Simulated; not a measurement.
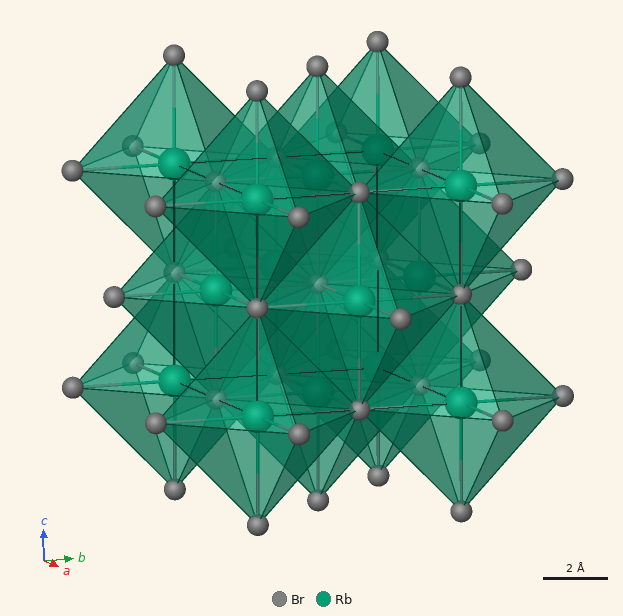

Crystal structure, polyhedral style, seen slightly off an axis. Atoms at the boundary of the drawn cell (a repeat of the simulation cell) (the box) are drawn once for each face, edge or corner they touch. A few atoms beyond the faces are included.

RbBr, a = 6.905 Å, b = 6.905 Å, c = 6.905 Å, α = 90.27°, β = 90.27°, γ = 90.27°. Strictly the space group is R-3m (No. 166, within 0.01 Å). It is a distorted form of a face-centred cubic structure, space group Fm-3m (No. 225) within 0.25 Å: rock salt (NaCl type). The structure was taken from a structure type filled with these elements by a generator (whether the compound takes this form wasn't checked). The cell was then strained or its atoms displaced on purpose. An electronic-structure calculation with the program was run on it.

This one geometry was computed with an electronic-structure code (DFT, plane waves, PAW) at three levels of theory: HSE06, r2SCAN and PBE. It was relaxed with r2SCAN and then strained.

### How does the band gap change with the level of theory?

PBE: a gap of 4.30 eV, direct; r2SCAN: a gap of 4.90 eV, direct; HSE06: a gap of 5.45 eV, direct.

### Collect the results in a table.

| level | cutoff (eV) | k-mesh of the run's cell | gap (eV) | pressure (GPa) |
| --- | --- | --- | --- | --- |
| HSE06 | 420 | 4×4×4 | 5.45 | 0.4 |
| r2SCAN | 500 | 6×6×6 | 4.90 | 0.1 |
| PBE | 420 | 6×6×6 | 4.30 | 0.6 |

Gaps are taken on the k-mesh, the band path or extra points of each run.

Wall times with 2 atoms in the input: PBE single point, 0.92 s; r2SCAN single point, 2.2 s; HSE06 single point, 15 s. They ran on 4 threads (processor not recorded). Launch command: `dft run input.yaml --threads 4 --pin off --max-ram 3686MiB --backend cpu --events-out ev --progress --plain --runs-dir out`. The times give a sense of scale, and aren't a controlled comparison. The program was a development build.
